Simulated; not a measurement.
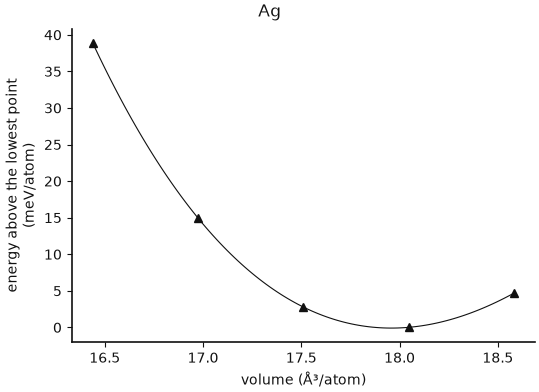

The picture above shows the energy above the lowest point against volume for Ag, space group Fm-3m (No. 225) (one of a set of cubic test structures, which need not be the stable phase).

Method: equation of state of a cubic crystal from periodic Kohn-Sham density functional theory without spin, third-order Birch-Murnaghan fit to the free energies; pressure corrected for the finite basis (development build). Level: HSE06.

structure type fcc; atoms in cell 1; space group number 225; lattice centring face-centred primitive; k mesh 6×6×6; occupation method Fermi–Dirac; occupation width 0.1 eV; wave cutoff 700 eV; datasets hard PAW; density tolerance 1e-10 eV; bands 14; density cutoff ratio 4; search for lower states default; exchange singularity regularized.

From this curve and the settings, what does the calculation give for the pressure at the same points?

The pressure falls from 9.2 GPa at volume 16.44 Å³/atom to −2.4 GPa at 18.58 Å³/atom, and changes sign near 17.97 Å³/atom.

```csv
volume (Å³/atom),pressure (GPa)
16.44,9.2
16.97,5.3
17.51,2.1
18.05,-0.4
18.58,-2.4
```

Keep in mind: coarse k-mesh, values are not converged in k; pseudopotentials made with PBE, not this functional.
